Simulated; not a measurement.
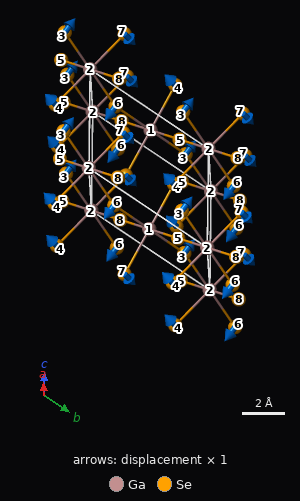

This is a relaxation of crystalline GaSe₃ (a generated structure, set up in I4/mcm). The starting structure is drawn; blue arrows show the displacements (the part carried along by the change of the cell is left out), at their true length.

The picture is a ball-and-stick view of the cell of the calculation, seen from a free direction.

Level of theory: DFT PBE, scalar-relativistic, plane waves, PAW. Settings: plane-wave cutoff 420 eV; k-point mesh 8 × 8 × 8; occupations gaussian; smearing width 0.1 eV; no spin polarisation; cell and atoms relaxed; force threshold 0.01 eV/Å; at most 80 steps.

**Atoms of which element are displaced furthest, and by how much?**

Selenium: up to 0.89 Å, against 0.00 Å for gallium.

**What happened in the run?**

After 8 accepted moves (9 points after the start) the energy has fallen by 353 meV per atom. The largest force component goes from 0.12 to 0.004 eV/Å. The pressure goes from 0.01 to 0.02 GPa. At 1 point the geometry stayed and the basis and grid were re-selected for the new cell (energy shift of 0.2 meV per atom at most each time). The largest moves relative to the cell, 0.89 Å, are those of Se3, Se4, Se6 and Se7. Se7 goes along [−1 1 0]. Ga stays in place. Cell: a = b = c 7.071 → 6.953 Å (−1.7 %), α 120.0° → 120.4°, β 120.0° → 120.4°, γ 90.0° → 89.3°. Volume −5.5 %. Some distances before and after: Se3–Se6 4.186 → 2.299 Å, Ga1–Se3 2.533 → 2.764 Å, Ga1–Se5 2.500 → 2.474 Å. New near contacts form: Se3–Se6 (4.19 → 2.30 Å), Se4–Se7 (4.19 → 2.30 Å). Bond angles that change, for instance: Ga1–Se3–Ga2 161.5° → 124.2°. The space group stays I4/mcm (No. 140). Cost: 8.9 min on 1 thread of Intel(R) Xeon(R) CPU @ 2.80GHz (Skylake/Cascade Lake), with other jobs on the host, peak memory 1.1 GiB.
